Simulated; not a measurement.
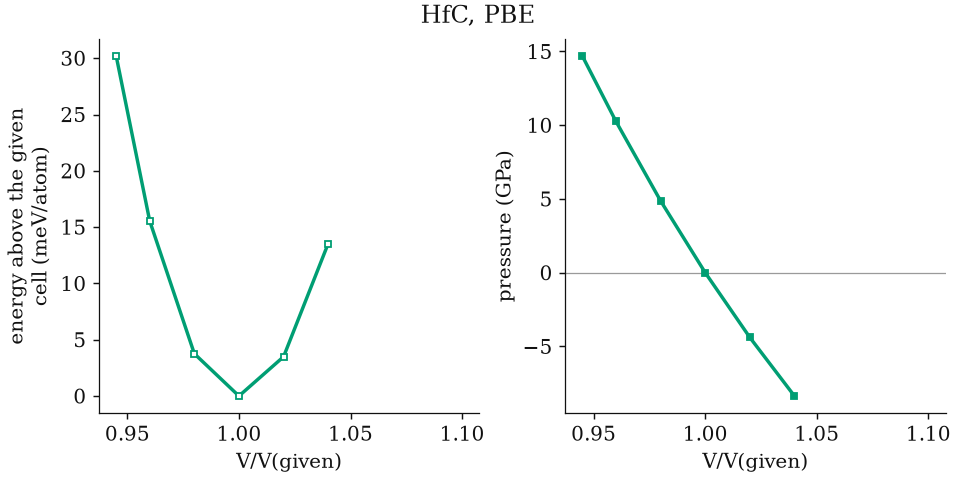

The plot gives the computed energy above the given cell and pressure against V/V(given) for HfC, space group P6_3/mmc (No. 194) (cell built by us, not taken from a database).

Cell as given: a = 3.330 Å, b = 3.330 Å, c = 5.227 Å, α = 90.00°, β = 90.00°, γ = 120.00°; 4 atoms.

How it was computed, with an electronic-structure code: plane-wave density functional theory, PAW datasets, Gaussian smearing 0.05 eV: equation of state, the given cell scaled in volume with shape and atoms relaxed at each volume (as far as symmetry leaves them free); third-order Birch-Murnaghan fit. Level: PBE, no spin polarisation.

PAW set soft_2; wave cutoff 420 eV; k mesh 12×12×8.

V(given) is 12.55 Å³/atom.

The points at V/V(given) 1.070 and 1.100 are left out of the plot. What values does the calculation give there?

```
V/V(given)  energy above the given cell (meV/atom)  pressure (GPa)
     1.070                                   39.52           -13.6
     1.100                                   76.97           -18.1
```

Wall times with 4 atoms in the input, where recorded: PBE fixed-volume relaxation (6 runs), 13 to 15 s each; PBE single point, 28 s. They ran on 2 threads of Arm Neoverse V2. Each time covers all that its run computed. The hosts were shared, and the program was a development build.
